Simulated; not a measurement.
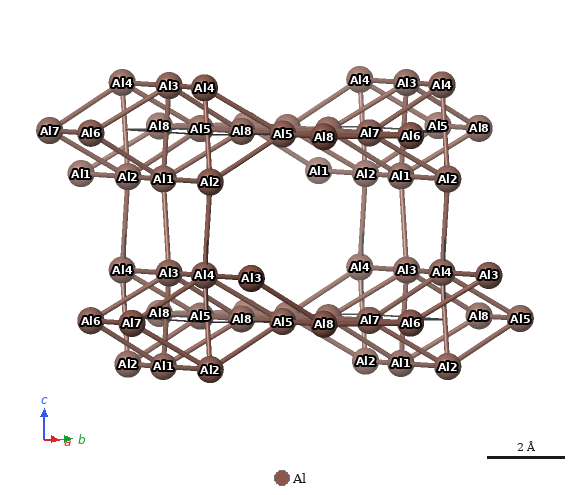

This is the input geometry for a relaxation of solid Al (a generated structure, set up in Pmma) (coarse preliminary run). Style: ball-and-stick. Shown: the cell of the calculation, from a free direction.

Computed with DFT PBE, scalar-relativistic, plane waves, PAW.

Input file:
```yaml
crystal:
  lattice:
    - [5.32609224, 0.0, 0.0]
    - [0.0, 6.75800509, 0.0]
    - [0.0, 0.0, 4.88553046]
  atoms:
    - { symbol: Al, position: [0.46495637, 0.0, 0.74996644] }
    - { symbol: Al, position: [0.03504363, 0.0, 0.74996644] }
    - { symbol: Al, position: [0.53504363, 0.0, 0.25003356] }
    - { symbol: Al, position: [0.96495637, 0.0, 0.25003356] }
    - { symbol: Al, position: [0.0, 0.31719465, 0.0] }
    - { symbol: Al, position: [0.5, 0.68280535, 0.0] }
    - { symbol: Al, position: [0.0, 0.68280535, 0.0] }
    - { symbol: Al, position: [0.5, 0.31719465, 0.0] }
basis:
  ecutwfc: 420
kpoints:
  mp_grid: { grid: [4, 4, 4] }
hamiltonian:
  xc: pbe
scf:
  occupations: { method: gaussian, width: 0.1 }
  lower_state_search: "off"
output:
  forces: true
  stress: true
  eigenvalues: true
relax:
  adjacent_minimum: "off"
  f_tol: 0.04
  max_steps: 70
  cell: { stress_tol: 0.4 }
```

Launched with:
```bash
dft run input.yaml --threads 1 --pin off --max-ram 2560MiB --backend cpu --events-out ev --progress --plain --runs-dir out
```

**What does the optimiser find from here?**

After 8 accepted moves (11 points after the start) the energy has fallen by 2.497 eV per cell of the calculation. Largest force component: 2.5 eV/Å at the start, 0.0059 eV/Å at the end. Pressure: 13.77 GPa at the start and 0.09 GPa at the end. The line search rejected the trial steps at points 6, 9 of the run, counted from 0. At 1 point the geometry stayed and the basis and grid were re-selected for the new cell (energy shift of 37.5 meV per cell of the calculation at most each time). The largest moves relative to the cell, 0.21 Å, are those of Al1, Al2, Al3 and Al4. Al3 goes along [−2 0 1]. The drawn cell changes as follows: a 5.326 → 5.461 Å (+2.5 %), b 6.758 → 6.984 Å (+3.3 %), c 4.886 → 5.645 Å (+15.5 %); the volume changes by +22.4 %. Near-neighbour distances that change, for instance: Al1–Al3 2.471 → 2.986 Å, Al1–Al2 2.290 → 2.731 Å, Al1–Al2 (another image) 3.036 → 2.731 Å, Al1–Al3 (another image) 2.471 → 2.659 Å. Bond angles that change, for instance: Al4–Al2–Al4 162.6° → 180.0°, Al5–Al2–Al7 120.1° → 111.2°, Al2–Al5–Al4 59.9° → 68.8°. The space group (tolerance 0.01 Å) goes from Pmma (No. 51) to Pmmm (No. 47).

The structure at the end:

```
CELL_PARAMETERS angstrom
5.46114 0.00000 0.00000
0.00000 6.98383 0.00000
0.00000 0.00000 5.64495
ATOMIC_POSITIONS crystal
Al 0.50000 0.00000 0.73550
Al 0.00000 0.00000 0.73550
Al 0.50000 0.00000 0.26450
Al 0.00000 0.00000 0.26450
Al 0.00000 0.31248 0.00000
Al 0.50000 0.68752 0.00000
Al 0.00000 0.68752 0.00000
Al 0.50000 0.31248 0.00000
```

The end point in the same view:

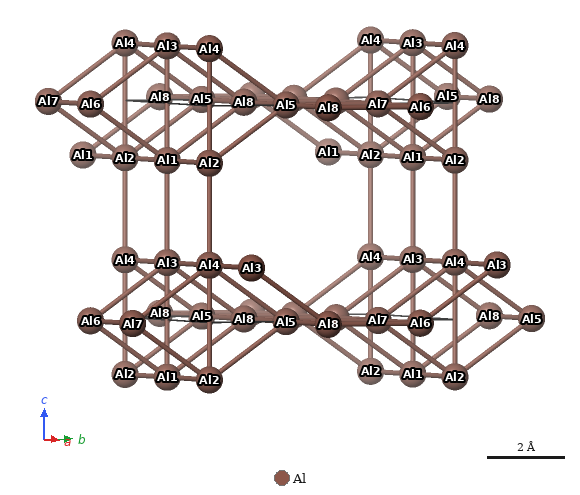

Time and hardware: the PBE cell relaxation behind this (8 atoms in its input) took 1.7 min of wall time on one thread of AMD EPYC 7R43 (Zen 3), with a peak memory of 0.5 GiB. The host was shared with other jobs. The program was a development build.
